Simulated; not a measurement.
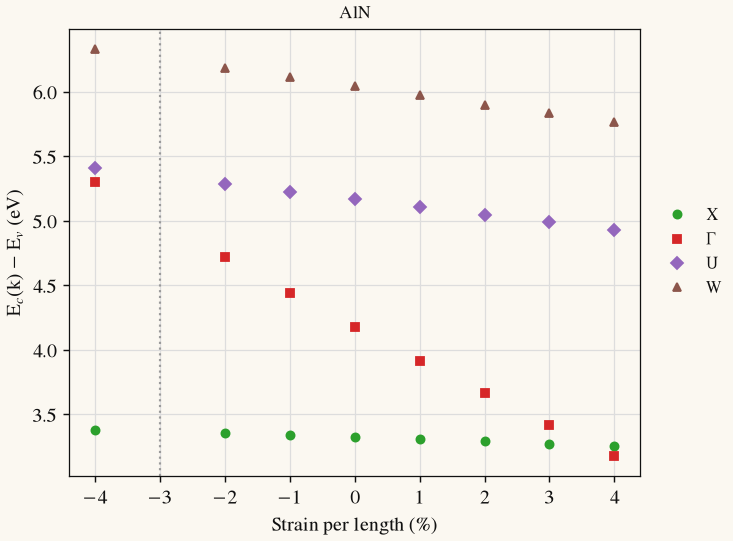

Lowest conduction level at each named k point, counted from the valence-band top at Γ. The names follow the standardised cell of this lattice; in reduced coordinates of the cell that was run, X is (−0.5, −0.5, 0), U is (−0.375, −0.375, 0.25) and W is (−0.5, −0.25, 0.25). One run is left out (dotted line).

System: zincblende AlN, space group F-43m (No. 216), 2 atoms in the primitive cell, relaxed with r2SCAN; unstrained, cubic a = 4.370 Å. All lengths are scaled by the strain listed; symmetry fixes the atoms. Points keep the names and reduced coordinates of the unstrained primitive cell. Computed with an electronic-structure code: PBE, built-in PAW set, no spin polarisation, no spin-orbit coupling, 10×10×10 k mesh, 420 eV cutoff, Fermi-Dirac smearing of 0.02 eV.

```csv
strain,X (eV),Γ (eV),U (eV),W (eV)
−4 %,3.38,5.30,5.41,6.33
−2 %,3.36,4.72,5.29,6.18
−1 %,3.34,4.44,5.23,6.11
0 %,3.33,4.18,5.17,6.04
+1 %,3.31,3.91,5.11,5.97
+2 %,3.29,3.66,5.04,5.90
+3 %,3.27,3.42,4.99,5.84
+4 %,3.25,3.18,4.93,5.77
```

> Fill in the row for −3 %.

Fits through the other points give 3.37 eV at X (a straight line), 5.00 eV at Γ (a parabola), 5.35 eV at U (a straight line) and 6.25 eV at W (a straight line). The run itself gives 3.37, 5.00, 5.35 and 6.25 eV, within 0.01 eV of the estimates.

LDA, GGA and most meta-GGA functionals understate gaps. The usual form of AlN is wurtzite.

Run times: 9 timed runs behind this (PBE single point; inputs of 2 atoms) took 0.52 to 0.89 s of wall time each (median 0.58 s), on 2 threads of AMD EPYC 7R13 (Zen 3), where recorded. Launch command of the longest: `dft run input.yaml --threads 2 --pin off --max-ram 2211MiB --backend cpu --events-out ev --progress --plain --runs-dir out`. Some hosts were shared with other jobs. The program was a development build.
